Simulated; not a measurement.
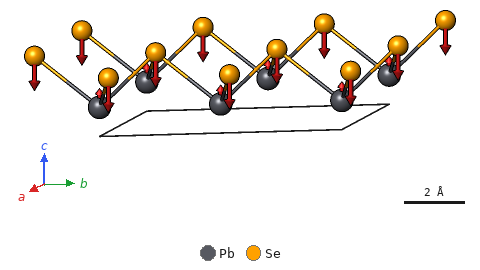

One vibrational mode of a free-standing layer of PbSe (a generated structure) at the zone centre. Displacements are drawn as red arrows; their common scale and sign are arbitrary. A ball-and-stick model of the 1 × 2 repeat of the cell, outlined in the plane, without the vacuum, seen slightly off an axis.

Computed with DFT PBE, scalar-relativistic, plane waves, PAW.

The input:
```yaml
crystal:
  lattice:
    - [4.085621351, -3.818e-07, 0.0]
    - [-2.0428103449, 3.5382520711, 0.0]
    - [0.0, 0.0, 26.410224]
  atoms:
    - { symbol: Pb, position: [0.0, 0.0, 0.2736489456] }
    - { symbol: Se, position: [0.6666666667, 0.3333333333, 0.3321770406] }
  periodic: [true, true, false]
basis:
  ecutwfc: 420
kpoints:
  mp_grid: { grid: [12, 12, 1] }
hamiltonian:
  xc: pbe
scf:
  occupations: { method: fixed }
output:
  eigenvalues: true
phonons:
  method: dfpt
  eigenvectors: true
```

Run as
```bash
dft run input.yaml --threads 1 --pin off --max-ram 2048MiB --backend cpu --events-out ev --progress --plain --runs-dir out
```

Frequencies are those without the non-analytic (LO–TO) term.

Q: Describe the mode and give its frequency.

A: This is the A₁ mode at 186 cm⁻¹, the highest optical level, infrared- and Raman-active by symmetry. The Se sublattice moves against the Pb sublattice, along c of the drawn cell; the kinetic energy is shared as Se 72 %, Pb 28 %.

Run time: the PBE phonon run behind this needed 1.9 min on one thread of Intel Xeon Platinum 8488C (Sapphire Rapids), with a peak memory of 1.5 GiB. The host was shared, so the time is rough. The program was a development build.
